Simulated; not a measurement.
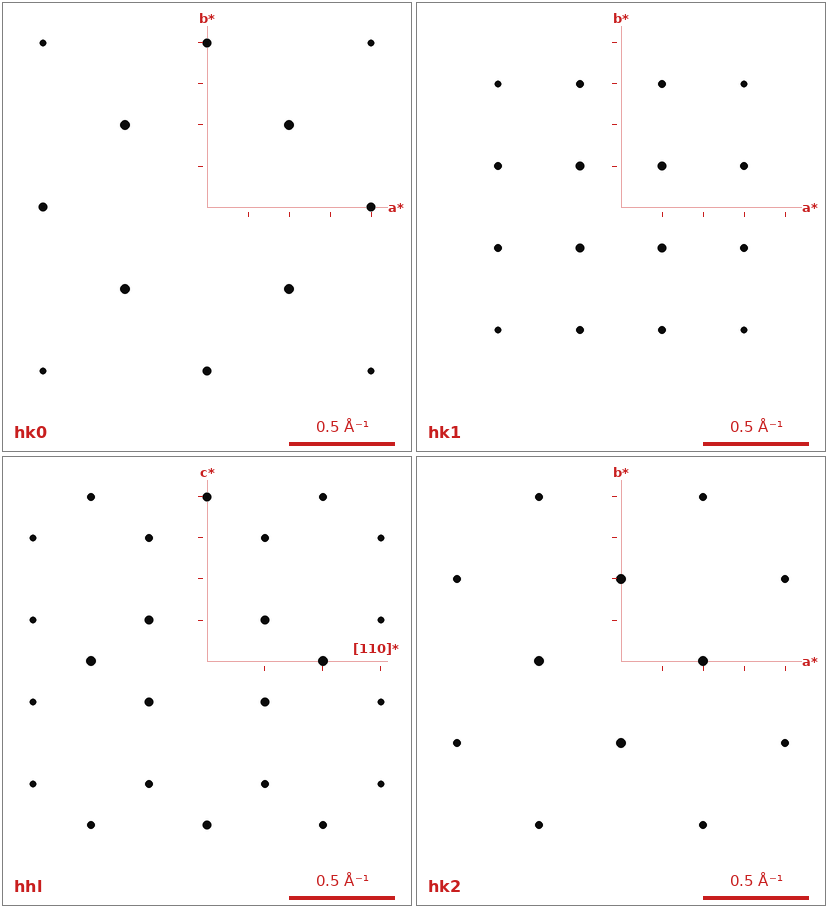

Simulated precession-type sections (X-rays; kinematic intensities, B = 0.5 Å²). The ticks mark integer indices of the conventional cell.

### What cell do the layers give?

a* = 0.196, b* = 0.196, c* = 0.196 Å⁻¹; the cell is cubic with a = 5.10 Å.

### Which reflection conditions do the layers show?

Reflections are present only under these conditions. hkl: h + k = 2n, h + l = 2n; hk0: h = 2n, h + k = 4n; hhl: h + l = 2n; h00: h = 4n. The lattice is face-centred (F). Further gaps, such as 2 2 2, 4 4 2, come from atoms on special positions, not from the group's general conditions.

### Which space groups fit?

The intensities have Laue symmetry m-3m (the hk0 layer shows 4mm, hk1 shows 4mm). With these conditions only Fd-3m (No. 227) fits. The compound is Ni. Structure: the end point of a relaxation with DFT, PBE, plane waves (420 eV) with PAW, scalar-relativistic; the starting structure was generated, so it need not be a known form of this composition.

Time and hardware: the PBE relaxation behind this (2 atoms in its input) took 1.9 min on one thread (processor not recorded). The program was a development build.
